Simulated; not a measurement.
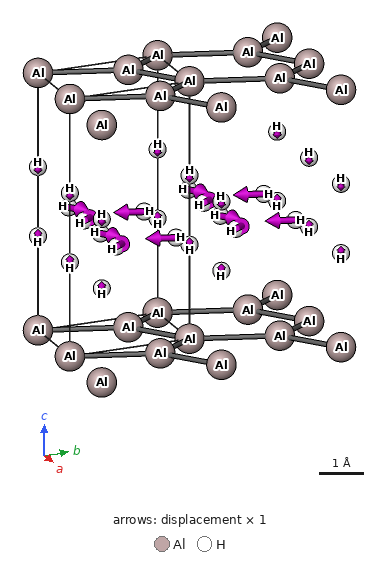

This is a relaxation of solid Al$_{2}$H$_{5}$ (a generated structure, set up in P-6m2) (coarse preliminary run). The starting structure is drawn; purple arrows show the displacements (the part carried along by the change of the cell is left out), at their true length.

The picture is a ball-and-stick view of the cell of the calculation, repeated 2 × 2 × 1 with one cell outlined, seen slightly off an axis.

Level of theory: DFT PBE, scalar-relativistic, plane waves, PAW. (plane-wave cutoff 420 eV; k-point mesh 6 × 6 × 4; occupations gaussian; smearing width 0.1 eV; no spin polarisation; cell and atoms relaxed; force threshold 0.04 eV/Å; at most 70 steps)

Atoms of which element are displaced furthest, and by how much?

Answer. Hydrogen: up to 0.74 Å, against 0.00 Å for aluminium.

Describe the change and its energy.

Answer. The largest moves relative to the cell, 0.74 Å, are those of H atoms. Al stays in place. The volume changes by +11.3 %, with a = b 3.707 → 4.485 Å (+21.0 %), c 6.057 → 4.606 Å (−24.0 %). Some distances before and after: H–H 1.847 → 0.949 Å, H–H 1.631 → 0.897 Å, Al–Al 2.140 → 2.590 Å, Al–H 2.213 → 1.855 Å. The space group stays P-6m2 (No. 187). After 12 accepted moves (15 points after the start) the energy has fallen by 710 meV per atom. Largest force component: 1 eV/Å at the start, 0.013 eV/Å at the end. Pressure: 16.35 GPa at the start and 0.02 GPa at the end. The line search rejected the trial step at point 8 of the run, counted from 0. The SCF was repeated twice at an unchanged geometry on a basis and grid sized afresh for the cell, which shifted the energy by 12.7 meV per atom at most.

Time and hardware: the PBE cell relaxation behind this (7 atoms in its input) took 32 s (wall time) on one thread of Arm Neoverse V2, with a peak memory of 0.31 GiB. Launch command: `dft run input.yaml --threads 1 --pin off --max-ram 2048MiB --backend cpu --events-out ev --progress --plain --runs-dir out`. The host was shared, and the program was a development build.
